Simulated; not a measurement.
Consider W.

```yaml
crystal:
  lattice:
    - [2.71894, 0.00000, 0.00000]
    - [0.00000, 2.71894, 0.00000]
    - [0.00000, 0.00000, 2.71894]
  atoms:
    - { symbol: W, position: [0.00000, 0.00000, 0.00000] }
```

Space group Pm-3m; set up as W, simple cubic; a generated structure, not necessarily the stable one; changed on purpose from its base cell (volume × 1.08); computed pressure about −14 GPa in this cell.

Computed with DFT, RPBE, plane waves (420 eV) with PAW, scalar-relativistic.

What will maps of the valence pseudo-density and electron localisation function show?

W–W (2.72 Å): ρ is about 0.45 e/Å³ halfway; the ELF is about 0.45 at the midpoint.

Metal or insulator at this level of theory?

It has no gap at the Fermi level in this calculation.

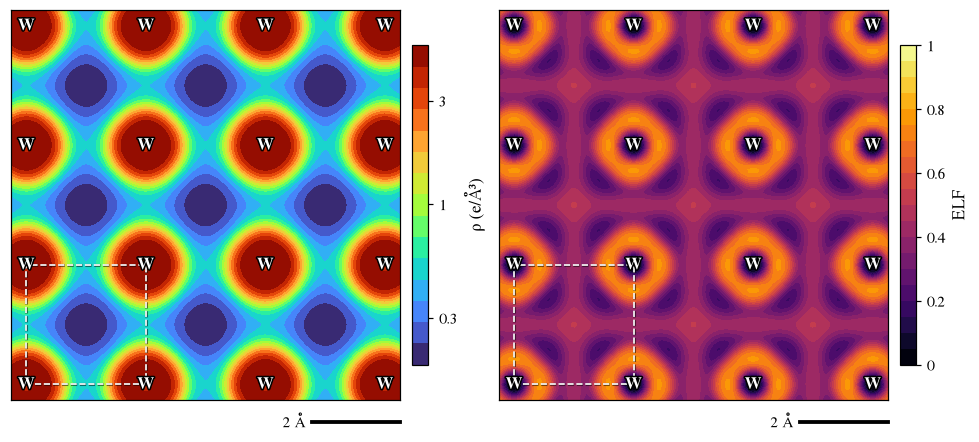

Computed valence pseudo-density and electron localisation function on the (010) plane of the conventional cell, in this order. 

The density is the valence pseudo-density of a PAW calculation; it isn't the true density close to the nuclei.

Cost: the RPBE equation of state behind this took 0.68 s (wall time) on 2 threads (processor not recorded). The program was a development build.
